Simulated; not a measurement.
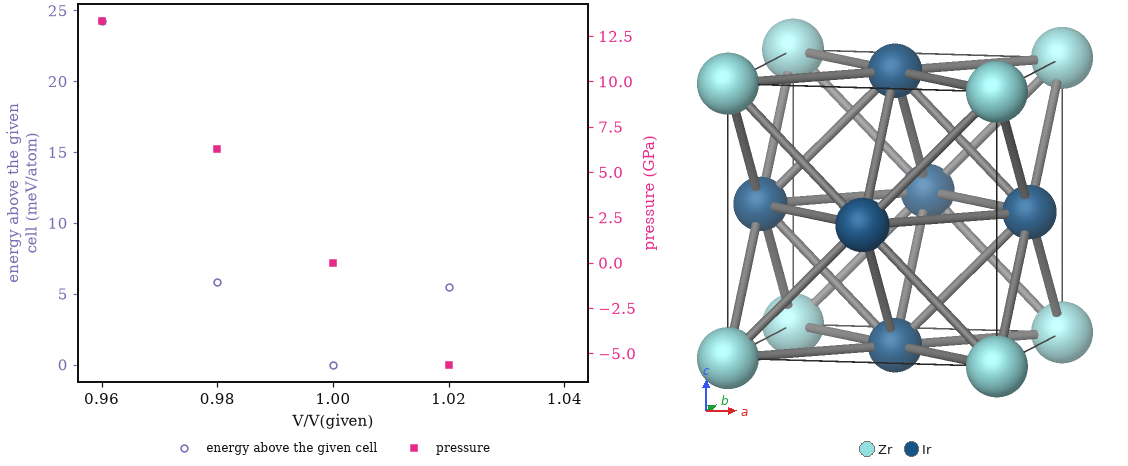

The picture above shows the energy above the given cell and pressure against V/V(given) for ZrIr₃, space group Pm-3m (No. 221) (cell built by us, not taken from a database). The conventional cell is drawn beside the plot.

Cell as given: a = 3.933 Å, b = 3.933 Å, c = 3.933 Å, α = 90.00°, β = 90.00°, γ = 90.00°; 4 atoms.

Calculation: plane-wave density functional theory, PAW datasets, Gaussian smearing 0.05 eV: equation of state, the given cell scaled in volume with shape and atoms relaxed at each volume (as far as symmetry leaves them free); third-order Birch-Murnaghan fit. Level: PBEsol, no spin polarisation.

- PAW set: soft_2
- wave cutoff: 420 eV
- k mesh: 8×8×8

V(given) is 15.21 Å³/atom.

The point at V/V(given) 1.04 is left out of the plot. What does the calculation give there?

```json
{"V/V(given)": "1.04", "energy above the given cell (meV/atom)": "20.98", "pressure (GPa)": "-10.6"}
```

Run times: 5 of the runs behind this (PBEsol single point; inputs of 4 atoms) took 2.1 to 12 s of wall time each (median 2.2 s), on 4 threads (processor not recorded). The program was a development build.
